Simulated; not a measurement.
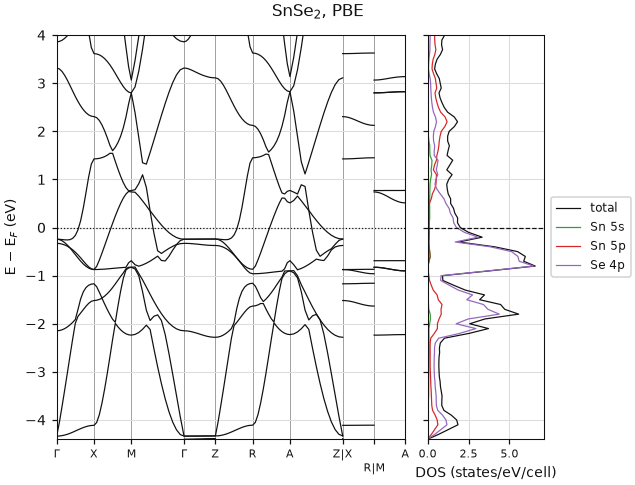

Band structure and density of states of SnSe₂, space group P4/mmm (No. 123), 3 atoms in the cell. Method: DFT PBE, scalar-relativistic, plane waves, PAW, no spin polarisation, 10×10×8 k mesh, 420 eV cutoff, Gaussian smearing of 0.1 eV. Energies are counted from the Fermi level. The partial curves are projected on Löwdin-orthogonalised atomic shells.

A metal: 2 bands cross the Fermi level along this path. The last band that the electron count would fill rises to 0.75 eV above the Fermi level between X and M, leaving holes there, and the next band dips to 0.26 eV below it between Γ and X, holding electrons: an overlap of 1.01 eV. Bands cross the Fermi level on Γ–X, X–M, M–Γ, Z–R, R–A and A–Z, and not on Γ–Z, X–R and M–A. At Γ the nearest levels lie 0.24 eV below and 3.32 eV above the Fermi level.

The structure is an invented one, so it need not be a known or stable phase.

The PBE single point behind this (3 atoms in its input) took 47 s (wall time) on one thread of AMD EPYC 9R45 (Zen 5), with a peak memory of 0.86 GiB. The host was shared, and the program was a development build.
